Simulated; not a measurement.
# Ag(111) / 1 layer Ti(0001) / Ag(111): resistance against film thickness

Aim: what a thin film of another metal adds to the resistance, first Ag(111) / 1 layer Ti(0001) / Ag(111).

Method: plane-wave DFT, PBE, PAW files; ballistic transport by layer matching (Landauer), zero bias.

## (1) The starting structure

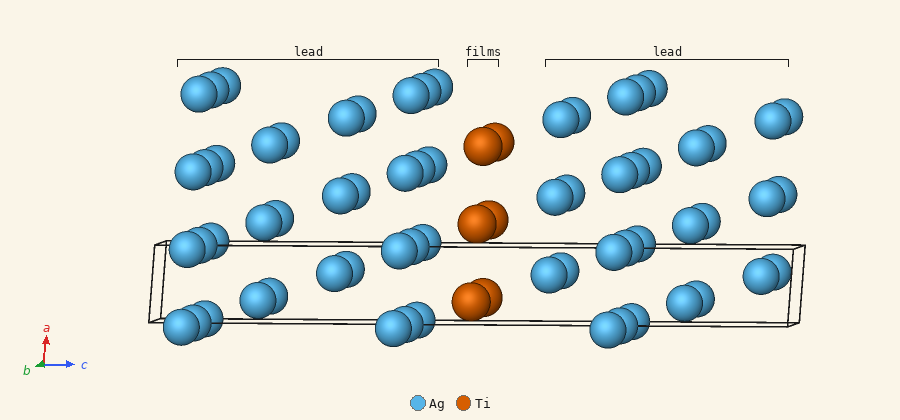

Start, viewed from the side, with the c axis across the page; silver blue, titanium orange. 3×2×1 cells are drawn. Some periodic images of atoms are drawn too.

The cell holds 9 atoms: 8 Ag and 1 Ti. Cell: a = 2.889 Å, b = 2.889 Å, c = 21.316 Å, α = 90.0°, β = 90.0°, γ = 120.0°. It derives from Ag and Ti. Regions: lead, 8 atoms (8 Ag); films, 1 atom (1 Ti). The structure is stacked along c, and the current runs across the ab planes.

## (2) With 1 layer

The film is laid into the lead at the lead's in-plane lattice, and the cell closes on the lead's own image. The mesh across the current, 28×28, is finer than the density's, because channels open and close sharply across the zone. Energies from -1 to 1 eV in steps of 0.036 eV cover the slope of the Fermi function at 300 K, so the program can form a conductance.

Contents of input.yaml:

```yaml
crystal:
  lattice:
    - [2.8893797293, 0.0, 0.0]
    - [-1.4446898646, 2.5022762467, 0.0]
    - [0.0, 0.0, 21.3156947304]
  atoms:
    - { symbol: Ag, position: [0.0, 0.0, 0.0553387703] }
    - { symbol: Ag, position: [0.3333333333, 0.6666666667, 0.166016311] }
    - { symbol: Ag, position: [0.6666666667, 0.3333333333, 0.2766938516] }
    - { symbol: Ag, position: [0.0, 0.0, 0.3873713923] }
    - { symbol: Ti, position: [0.3333333333, 0.6666666667, 0.5] }
    - { symbol: Ag, position: [0.6666666667, 0.3333333333, 0.6126286077] }
    - { symbol: Ag, position: [0.0, 0.0, 0.7233061484] }
    - { symbol: Ag, position: [0.3333333333, 0.6666666667, 0.833983689] }
    - { symbol: Ag, position: [0.6666666667, 0.3333333333, 0.9446612297] }
kpoints:
  mp_grid: { grid: [15, 15, 2] }
hamiltonian:
  xc: pbe
scf:
  occupations: { method: fermi_dirac, width: 0.1 }
output:
  transmission: { leads: [[0, 1]], kmesh: [28, 28], e_range: [-1.0, 1.0], de: 0.036 }
  write_potential: true
  write_density: true
  volumetric_format: npy
  elf: true
```

On the command line:

```console
dft run input.yaml --threads 4 --pin off --max-ram 8192MiB --backend cpu --events-out ev --progress --plain --runs-dir out
```

Numbers of over 12 decimals in the logs are rounded to 6 here.

Output:

```text
Engine: dft, aarch64-unknown-linux-gnu
Pseudopotentials: kind: paw
Pseudopotential: Ag, paw, valence charge 19, recommended cutoff 420 eV (normal), Ag.paw
Pseudopotential: Ti, paw, valence charge 12, recommended cutoff 420 eV (normal), Ti.paw
Functional definition: PBE
  parameter kappa = 0.804
  parameter beta = 0.066725
  exchange = pbe_x(kappa = kappa, mu = beta*pi^2/3)
  correlation = pbe_c(beta = beta)
Crystal: 9 atoms, lattice volume = 154.113 Å³
Basis set: ecut = 420 eV, 3011 PW (Γ)
Bands: 99, of which v1, the nominal top of the filled ones, is band 82 counted from 1 (81 counted from 0)
Symmetry: 12 space group operations
Space group: P-3m1 (ITA 164), of the structure as read, at distance tolerance 5.4e-5 Å
k-points: 54 of 450
Non-local potential: Ag, projectors of the file, l = 0: 3, l = 1: 2, l = 2: 2, l = 3: 1
Non-local potential: Ti, projectors of the file, l = 0: 3, l = 1: 2, l = 2: 3, l = 3: 1
PAW form: soft (Blöchl's): semilocal exchange-correlation on the pseudo side does not see the compensation charge
PAW one-centre angular grid: Ag, 590 points (default); XC on 64 Gauss nodes
PAW one-centre angular grid: Ti, 590 points (default); XC on 64 Gauss nodes
Initial density: superposition of atomic densities (neutral atoms: chi_scale 0, normalization atom), corrected by the library's trained network
Initial wavefunctions: pseudopotential atomic-orbital guess
Functional: x = pbe(κ = 0.804, μ = 0.219515), c = pbe(β = 0.066725)
SCF iter   1: F=—  HF=-63223.870817 eV  |F-HF|=—  |Δ(HF+E_count)|=         —  Δρ=4.18e-3  dr2=3.42e-1  ethr=1.77e-3  ⟨swp⟩=4.6  Hψ=15516  notcnv=0  defer=195
preconditioner: auto → Kerker (q_TF=auto, 2.757 Å⁻¹)  [metal: Δε(μ)=0.012 eV  Ē_g=9.355 eV  σ=0.100 eV  W_gap=0.03  n_scr=60 (ndim 8)  ℏωp=28.7 eV  f_vac=0.000  D(μ)=4.15/eV (n_scr^D=14)]
SCF iter   2: F=—  HF=-63223.868973 eV  |F-HF|=—  |Δ(HF+E_count)|=   1.84e-3  Δρ=2.33e-3  dr2=1.52e-1  ethr=2.09e-4  ⟨swp⟩=1.1  Hψ=6177  notcnv=0  defer=209
SCF iter   3: F=—  HF=-63223.865746 eV  |F-HF|=—  |Δ(HF+E_count)|=   3.23e-3  Δρ=4.68e-4  dr2=6.69e-3  ethr=9.28e-5  ⟨swp⟩=1.0  Hψ=5048  notcnv=0  defer=209
SCF iter   4: F=—  HF=-63223.865435 eV  |F-HF|=—  |Δ(HF+E_count)|=   3.11e-4  Δρ=2.61e-4  dr2=6.65e-4  ethr=4.08e-6  ⟨swp⟩=1.0  Hψ=5048  notcnv=0  defer=209
SCF iter   5: F=—  HF=-63223.865350 eV  |F-HF|=—  |Δ(HF+E_count)|=   8.49e-5  Δρ=7.34e-5  dr2=7.20e-5  ethr=4.06e-7  ⟨swp⟩=1.9  Hψ=5207  notcnv=0  defer=209
SCF iter   6: F=—  HF=-63223.865317 eV  |F-HF|=—  |Δ(HF+E_count)|=   3.35e-5  Δρ=2.68e-5  dr2=3.14e-6  ethr=4.39e-8  ⟨swp⟩=1.7  Hψ=5211  notcnv=0  defer=209
SCF iter   7: F=—  HF=-63223.865316 eV  |F-HF|=—  |Δ(HF+E_count)|=   2.34e-7  Δρ=7.94e-6  dr2=7.94e-7  ethr=1.92e-9  ⟨swp⟩=1.9  Hψ=5721  notcnv=0  defer=209
SCF iter   8: F=—  HF=-63223.865316 eV  |F-HF|=—  |Δ(HF+E_count)|=   5.07e-8  Δρ=2.95e-6  dr2=1.09e-7  ethr=4.84e-10  ⟨swp⟩=1.1  Hψ=5051  notcnv=0  defer=209
SCF iter   9: F=-63223.865316 eV  HF=-63223.865316 eV  |F-HF|=2.46e-8  |Δ(HF+E_count)|=   7.68e-9  Δρ=1.48e-6  dr2=2.60e-8  ethr=6.10e-11  ⟨swp⟩=7.6  Hψ=13058  notcnv=0
SCF 1 converged in 9 iterations: F = -63223.865316 eV  dr2 = 2.60e-8
  greatest PAW one-centre occupation: 1.000 electrons in one spin orbital (limit 2), on the Ag atom at site 5 (counted from 0), in its partial waves of l = 0
transmission: 216 of 2160 steps passed
transmission: 432 of 2160 steps passed
[...]
transmission: 2160 of 2160 steps passed
SCF converged after 9 iterations
Free energy (F): -63223.865316 eV
Harris-Foulkes:  -63223.865316 eV  (|F-HF|=2.46e-8)
Internal energy: -63223.724858 eV  (E = F + TS)
E sigma→0 (E₀):  -63223.795087 eV
Entropy (-TS):   -0.140458 eV (-15.606 meV/atom)
Fermi energy:    16.967753 eV
--- Per-component energies (eV) ---
  E_band       = -2065.152732
  E_kinetic    = 4491.816957
  E_local      = -20618.587290  (includes V_loc(G=0)·N_el)
  E_nonlocal   = 646.055408
  E_hartree    = 9439.285541
  E_xc         = -1578.334217
  E_vxc        = -2003.826344  (∫ρ·V_xc dr)
  E_paw        = -32261.317371  (= ΣΔE_a)
  E_vpaw       = -3459.181949  (= ΣTr[D̂ρ^β])
  E_aug_tail   = 0.002727  (compensation charges beyond the density's cutoff)
  E_ewald      = -23342.646613
  E_smearing   = -0.140458  (= −TS)
  E_closure    = 0.000000  (closes the sum)
  Σ components = -63223.865316   (vs F -63223.865316, Δ=0.00e0)
--- Band table (eV; the first three rows and the last of 54) ---
  k-point 0: bands = [... 78 lower, 13.5847, 13.7254, 13.7254, 13.8764, 13.8764, 15.5258, 15.9452, 16.5702, ... 13 higher]
  k-point 1: bands = [... 78 lower, 13.7320, 13.7320, 13.8744, 13.8744, 14.5302, 14.7589, 16.3325, 16.5210, ... 13 higher]
  k-point 2: bands = [... 78 lower, 13.6006, 13.7352, 13.8813, 14.0441, 14.1520, 15.7845, 16.1688, 16.8150, ... 13 higher]
  k-point 53: bands = [... 78 lower, 17.2154, 17.2154, 18.4327, 20.1118, 20.1129, 20.1129, 20.3172, 20.3172, ... 13 higher]
--- Transmission ---
  basis      : 61 plane waves across, 27 finite elements along
  points     : 80, standing for a mesh of 28 x 28
  filling    : by the input's occupations and mesh, since the crystals that have channels conduct as metals do. If one of these is a semiconductor, that mesh has misplaced its level
  energies   : 56 from -1.000000 to 0.980000 eV about the Fermi level, 0.036000 eV apart; the leads are filled to 0.000000 eV, and channels, transmission and decay are at 0.008000 eV
  crystal 0  : Ag1, at the sites [0, 1], period 2.3592 Å, over 18.87 Å; its Hamiltonian steps by up to 8.1 meV
    offset         : up to 0.0000 Å between an atom of the period and one for which it stands
    filled         : 32.0 meV over the level at which it is neutral
    channels       : 7.844388e-1 a spin
    conductance    : 8.4368e14 S/m² at 300 K; may be off by some 0.0 % by where its bands' edges are placed, 3.6 % from the k-mesh, 0.0 % from the distance to neutral
    slowest decay  : 0.0426 /Å at (0.0714, 0.0000)
  junction   : crystal 0 to crystal 0, 0.70 to 19.65 Å
    transmission   : 3.864792e-1 a spin
    conductance    : 4.1939e14 S/m² at 300 K (4.4646e14 on every other point, 4.1899e14 on every other energy)
    error estimate : 0.1 % from the energy spacing and 0.0 % from band edges of the leads and from resonances (wavevectors taken as independent; lower de), 5.9 % from the k-mesh, 2.1 % from the steps of its leads' Hamiltonians or their offsets (lay more layers), 3.1 % from the distance to neutral
    resistance     : 1.1992e-3 Ω µm² beyond half of each lead's own
```

Elapsed: 68 s, on 4 threads of Arm Neoverse V2, shared host; peak memory 0.91 GiB; 4.3 min of CPU time.

Numbers from this step:

- free energy: -63223.8653 eV
- energy at zero smearing: -63223.7951 eV
- Fermi energy: 16.97 eV
- cell area: 7.230 Å²
- step of the lead's potential: 8.1 meV
- ballistic conductance of the lead: 8.44e14 S/m²
- estimated errors of the lead's conductance: 0, 3.6, 0 % (band edges, k-mesh, distance from neutral)
- lead conductance per cell: 0.7873 G₀
- conductance of the junction: 4.19e14 S/m²
- junction conductance per cell: 0.3913 G₀
- estimated errors of the junction's conductance: 0.1, 0, 5.9, 2.1, 3.1 % (energy step, band edges, k-mesh, leads' steps, distance from neutral)
- area resistance that the stack adds (contact term taken off, spin by spin): 1.199 fΩ m²

Per spin. Transmission, zone mean against energy, zero at the Fermi level:

```
energy (eV)  transmission, zone mean
     -1.000                    0.503
     -0.784                    0.546
     -0.604                    0.555
     -0.388                    0.608
     -0.208                    0.498
      0.008                    0.386
      0.188                    0.367
      0.404                    0.419
      0.584                    0.486
      0.800                    0.476
```

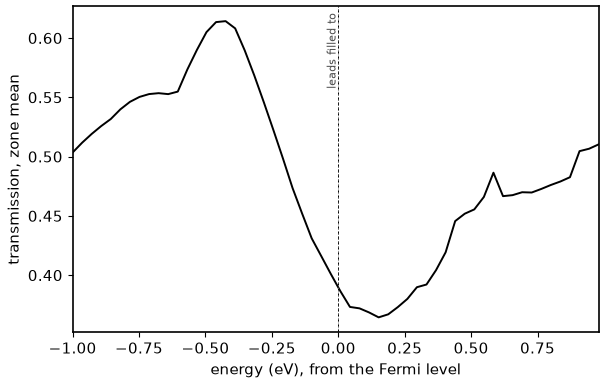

Transmission, zone mean, plotted against energy.

Per spin. Open channels, zone mean, lead against energy, zero at the Fermi level:

```
energy (eV)  open channels, zone mean, lead
     -1.000                           0.690
     -0.784                           0.698
     -0.604                           0.736
     -0.388                           0.800
     -0.208                           0.792
      0.008                           0.784
      0.188                           0.861
      0.404                           0.838
      0.584                           0.838
      0.800                           0.823
```

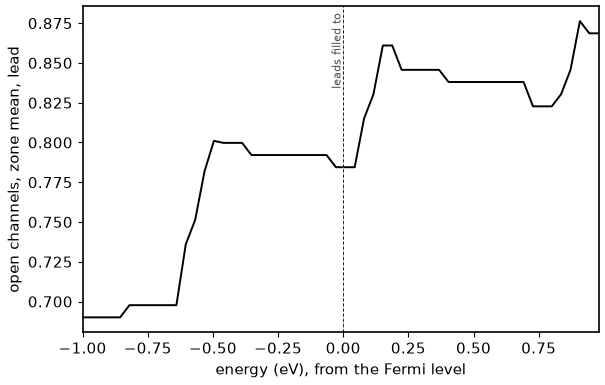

Open channels, zone mean, lead, plotted against energy.

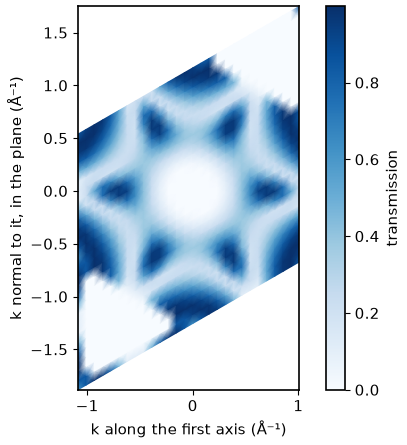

Transmission over k1 and k2. At 0.0080 eV from the Fermi level.

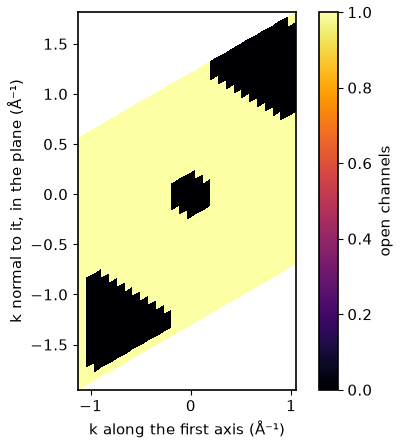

Open channels over k1 and k2. At 0.0080 eV from the Fermi level.

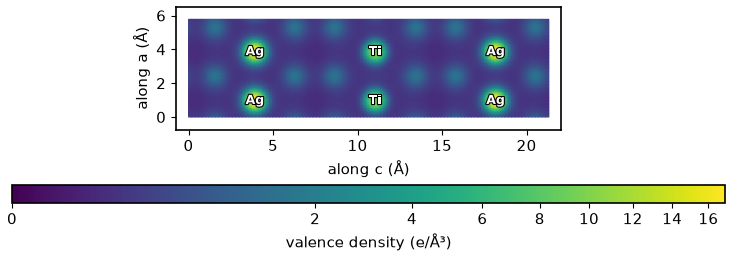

Valence density in the ca plane at fractional y = 0.667, with atoms of Ag and Ti within 0.2 Å of it. It is the smooth field of the valence electrons, not physical close to the nuclei. The colour scale is stretched toward low values.

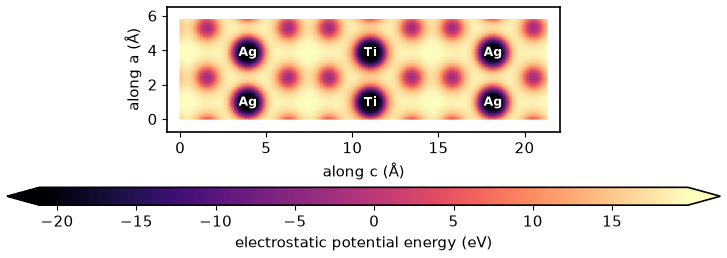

Electrostatic potential energy in the ca plane at fractional y = 0.667, with atoms of Ag and Ti within 0.2 Å of it. With pseudopotentials it is smooth inside the atoms' cores, unlike the true potential.

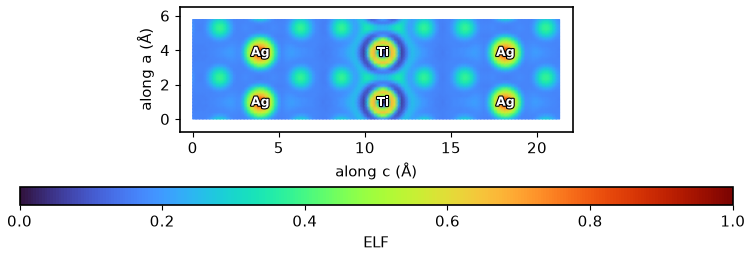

ELF in the ca plane at fractional y = 0.667, with atoms of Ag and Ti within 0.2 Å of it. It is the smooth field of the valence electrons, not physical close to the nuclei.

The lead's potential steps by 8.1 meV from period to period, small in itself. The program estimates the junction's conductance to 5.9 % from the k-mesh, 3.1 % from the leads' distance from neutral and 2.1 % from their steps.

By hand: 1/G − 1/G_lead = 1/0.4194 − 1/0.8437 = 1.20 fΩ m² with G in 10¹⁵ S/m².

## (3) With 3 layers, k-mesh 15×15×1, film layers 3

The stack now holds 3 film layers; the k-mesh follows the cell, and the energies span -0.27 to 0.27 eV.

System of this step: Ag(111) / 3 layers Ti(0001) / Ag(111). The cell holds 11 atoms: 8 Ag and 3 Ti. Cell: a = 2.889 Å, b = 2.889 Å, c = 26.200 Å, α = 90.0°, β = 90.0°, γ = 120.0°. It derives from Ag and Ti. Regions: lead, 8 atoms (8 Ag); films, 3 atoms (3 Ti). The structure is stacked along c, and the current runs across the ab planes.

Contents of input.yaml:

```yaml
crystal:
  lattice:
    - [2.8893797293, 0.0, 0.0]
    - [-1.4446898646, 2.5022762467, 0.0]
    - [0.0, 0.0, 26.2003854719]
  atoms:
    - { symbol: Ag, position: [0.0, 0.0, 0.0450216405] }
    - { symbol: Ag, position: [0.3333333333, 0.6666666667, 0.1350649214] }
    - { symbol: Ag, position: [0.6666666667, 0.3333333333, 0.2251082024] }
    - { symbol: Ag, position: [0.0, 0.0, 0.3151514833] }
    - { symbol: Ti, position: [0.3333333333, 0.6666666667, 0.4067820825] }
    - { symbol: Ti, position: [0.6666666667, 0.3333333333, 0.5] }
    - { symbol: Ti, position: [0.3333333333, 0.6666666667, 0.5932179175] }
    - { symbol: Ag, position: [0.6666666667, 0.3333333333, 0.6848485167] }
    - { symbol: Ag, position: [0.0, 0.0, 0.7748917976] }
    - { symbol: Ag, position: [0.3333333333, 0.6666666667, 0.8649350786] }
    - { symbol: Ag, position: [0.6666666667, 0.3333333333, 0.9549783595] }
kpoints:
  mp_grid: { grid: [15, 15, 1] }
hamiltonian:
  xc: pbe
scf:
  occupations: { method: fermi_dirac, width: 0.1 }
output:
  transmission:
    leads: [[0, 1]]
    kmesh: [28, 28]
    e_range: [-0.27, 0.27]
    de: 0.036
  write_potential: true
  write_density: true
  volumetric_format: npy
```

Output:

```text
[...]
Crystal: 11 atoms, lattice volume = 189.429 Å³
Basis set: ecut = 420 eV, 3687 PW (Γ)
Bands: 113, of which v1, the nominal top of the filled ones, is band 94 counted from 1 (93 counted from 0)
Symmetry: 6 space group operations
[...]
k-points: 27 of 225 (time reversal used)
[...]
--- Transmission ---
  basis      : 61 plane waves across, 33 finite elements along
  points     : 80, standing for a mesh of 28 x 28
[...]
filled         : 31.2 meV over the level at which it is neutral
    channels       : 7.844388e-1 a spin
[...]
slowest decay  : 0.0454 /Å at (0.0714, 0.0000)
  junction   : crystal 0 to crystal 0, 0.70 to 24.54 Å
    transmission   : 2.004470e-1 a spin
[...]
resistance     : 3.2610e-3 Ω µm² beyond half of each lead's own
[key lines of the parts left out:]
SCF converged after 10 iterations
Free energy (F): -68223.228971 eV
Fermi energy:    16.239582 eV
```

Wall time 46 s (4 threads); peak memory 0.94 GiB; 2.9 min of CPU time.

This step gave:

| Quantity | Value |
| --- | --- |
| free energy | -68223.2290 eV |
| energy at zero smearing | -68223.1167 eV |
| Fermi energy | 16.24 eV |
| step of the lead's potential | 9.5 meV |
| lead conductance per cell | 0.7872 G₀ |
| conductance of the junction | 2.25e14 S/m² |
| junction conductance per cell | 0.2099 G₀ |
| estimated errors of the junction's conductance | 0, 0, 7.8, 5.6, 3.9 % (energy step, band edges, k-mesh, leads' steps, distance from neutral) |
| area resistance that the stack adds (contact term taken off, spin by spin) | 3.261 fΩ m² |

Per spin. Transmission, zone mean against energy, zero at the Fermi level:

```
energy (eV)  transmission, zone mean
     -0.270                    0.418
     -0.234                    0.366
     -0.198                    0.340
     -0.162                    0.300
     -0.126                    0.251
     -0.090                    0.231
     -0.054                    0.225
     -0.018                    0.210
      0.018                    0.200
      0.054                    0.197
      0.090                    0.203
      0.126                    0.229
      0.162                    0.266
      0.198                    0.274
      0.234                    0.284
      0.270                    0.313
```

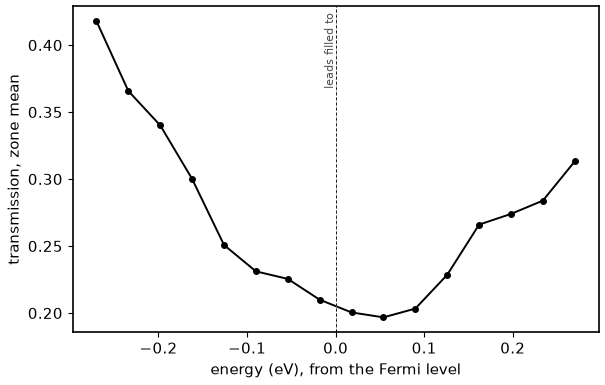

Transmission, zone mean against energy.

The conductance of the junction is 2.2e14 S/m², 46 % under the 4.2e14 S/m² of the last finished run.

## (4) With 5 layers, k-mesh 15×15×1, film layers 5

The stack now holds 5 film layers; the k-mesh follows the cell, and the energies span -0.27 to 0.27 eV.

System of this step: Ag(111) / 5 layers Ti(0001) / Ag(111). The cell holds 13 atoms: 8 Ag and 5 Ti. Cell: a = 2.889 Å, b = 2.889 Å, c = 31.085 Å, α = 90.0°, β = 90.0°, γ = 120.0°. It derives from Ag and Ti. Regions: lead, 8 atoms (8 Ag); films, 5 atoms (5 Ti). The structure is stacked along c, and the current runs across the ab planes.

input.yaml, the sections that differ from step 3:

```yaml
crystal:
  lattice:
    - [2.8893797293, 0.0, 0.0]
    - [-1.4446898646, 2.5022762467, 0.0]
    - [0.0, 0.0, 31.0850762133]
  atoms:
    - { symbol: Ag, position: [0.0, 0.0, 0.0379469662] }
    - { symbol: Ag, position: [0.3333333333, 0.6666666667, 0.1138408985] }
    - { symbol: Ag, position: [0.6666666667, 0.3333333333, 0.1897348308] }
    - { symbol: Ag, position: [0.0, 0.0, 0.2656287631] }
    - { symbol: Ti, position: [0.3333333333, 0.6666666667, 0.3428605834] }
    - { symbol: Ti, position: [0.6666666667, 0.3333333333, 0.4214302917] }
    - { symbol: Ti, position: [0.3333333333, 0.6666666667, 0.5] }
    - { symbol: Ti, position: [0.6666666667, 0.3333333333, 0.5785697083] }
    - { symbol: Ti, position: [0.3333333333, 0.6666666667, 0.6571394166] }
    - { symbol: Ag, position: [0.6666666667, 0.3333333333, 0.7343712369] }
    - { symbol: Ag, position: [0.0, 0.0, 0.8102651692] }
    - { symbol: Ag, position: [0.3333333333, 0.6666666667, 0.8861591015] }
    - { symbol: Ag, position: [0.6666666667, 0.3333333333, 0.9620530338] }
# kpoints, hamiltonian, scf, output: as in step 3
```

Output:

```text
[...]
Crystal: 13 atoms, lattice volume = 224.746 Å³
Basis set: ecut = 420 eV, 4411 PW (Γ)
Bands: 128, of which v1, the nominal top of the filled ones, is band 106 counted from 1 (105 counted from 0)
Symmetry: 6 space group operations
[...]
k-points: 27 of 225 (time reversal used)
[...]
--- Transmission ---
  basis      : 61 plane waves across, 39 finite elements along
  points     : 80, standing for a mesh of 28 x 28
[...]
filled         : 30.8 meV over the level at which it is neutral
    channels       : 7.844388e-1 a spin
[...]
slowest decay  : 0.0452 /Å at (0.0714, 0.0000)
  junction   : crystal 0 to crystal 0, 0.70 to 29.42 Å
    transmission   : 8.934764e-2 a spin
[...]
resistance     : 8.9925e-3 Ω µm² beyond half of each lead's own
[key lines of the parts left out:]
SCF converged after 10 iterations
Free energy (F): -73222.542547 eV
Fermi energy:    15.737616 eV
```

It took 62 s on 4 threads; peak memory 1.2 GiB.

This step gave:

- free energy: -73222.5425 eV
- energy at zero smearing: -73222.3798 eV
- Fermi energy: 15.74 eV
- step of the lead's potential: 8.4 meV
- conductance of the junction: 9.83e13 S/m²
- junction conductance per cell: 0.09168 G₀
- estimated errors of the junction's conductance: 0.2, 0, 12.2, 12.6, 2 % (energy step, band edges, k-mesh, leads' steps, distance from neutral)
- area resistance that the stack adds (contact term taken off, spin by spin): 8.992 fΩ m²

Per spin. Transmission, zone mean against energy, zero at the Fermi level:

```
energy (eV)  transmission, zone mean
     -0.270                    0.187
     -0.234                    0.171
     -0.198                    0.135
     -0.162                    0.103
     -0.126                    0.115
     -0.090                   0.0993
     -0.054                   0.0806
     -0.018                   0.0840
      0.018                   0.0893
      0.054                   0.0974
      0.090                    0.112
      0.126                    0.181
      0.162                    0.215
      0.198                    0.269
      0.234                    0.273
      0.270                    0.242
```

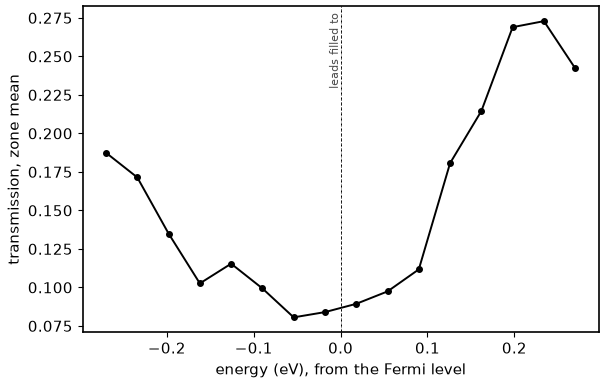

Transmission, zone mean, plotted against energy.

The conductance of the junction is 9.8e13 S/m², 56 % under the 2.2e14 S/m² of the last finished run.

(Part 1 of 2 ends here.)

[Logs are printed without paths, hosts, clocks, repeated set-up lines and the standing remarks that a program may print on its own settings, such as how far it seeks lower states.]

[Hosts, paths, dates, database ids (printed as entryN), source tags and the programs' standing remarks are cut or masked in the printed files.]
